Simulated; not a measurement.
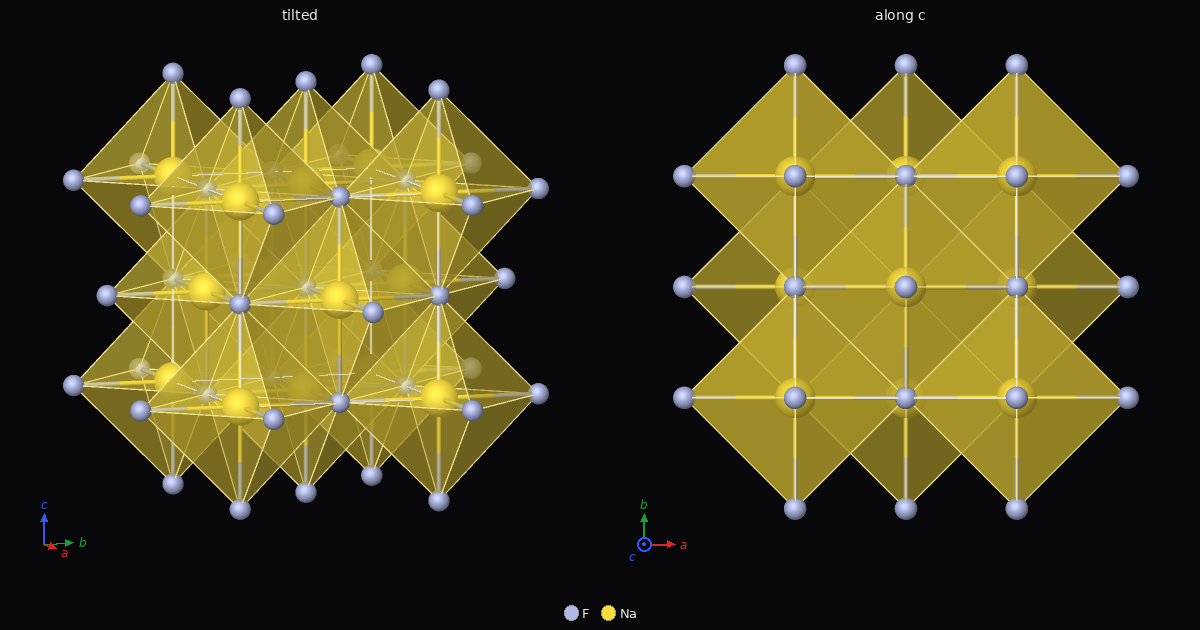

We look at a polyhedral model of the crystal slightly off an axis and along the c axis. Lines trace the edges of the drawn cell (a repeat of the simulation cell). Some atoms of the next cells are drawn as well.

NaF, a = 4.640 Å, b = 4.640 Å, c = 4.578 Å, α = 90.00°, β = 90.00°, γ = 90.00°. Strictly the space group is I4/mmm (No. 139, within 0.01 Å). It is a distorted form of a face-centred cubic structure, space group Fm-3m (No. 225) within 0.25 Å: rock salt (NaCl type). Starting structure: a structure type filled with these elements by a generator (whether the compound takes this form wasn't checked). The cell was then strained or its atoms displaced on purpose. It went into a calculation with the program.

This one geometry was computed with an electronic-structure code (DFT, plane waves, PAW) at three levels of theory: HSE06, PBE and r2SCAN. It was relaxed with r2SCAN and then strained.

Which level gives the highest pressure at this volume, and what does that say about its equilibrium volume?

Highest: PBE (2.7 GPa), which points to the largest equilibrium volume. Lowest, with the smallest volume: r2SCAN (-0.8 GPa). Levels within 0.5 GPa of each other can't be told apart.

How does the band gap change with the level of theory?

PBE: a gap of 6.37 eV, direct; r2SCAN: a gap of 7.19 eV, direct; HSE06: a gap of 8.54 eV, direct.

Collect the results in a table.

| level | cutoff (eV) | k-mesh of the run's cell | gap (eV) | pressure (GPa) |
| --- | --- | --- | --- | --- |
| HSE06 | 420 | 6×6×6 | 8.54 | 0.6 |
| PBE | 420 | 10×10×10 | 6.37 | 2.7 |
| r2SCAN | 500 | 10×10×10 | 7.19 | -0.8 |

Gaps are taken on the k-mesh, the band path or extra points of each run.

Wall times with 2 atoms in the input: PBE single point, 0.77 s; r2SCAN single point, 1.5 s; HSE06 single point, 9.7 s. They ran on 4 threads of Arm Neoverse V1. Launch command: `dft run input.yaml --threads 4 --pin off --max-ram 4608MiB --backend cpu --events-out ev --progress --plain --runs-dir out`. Each time covers all that its run computed. The hosts were shared with other jobs. The program was a development build.
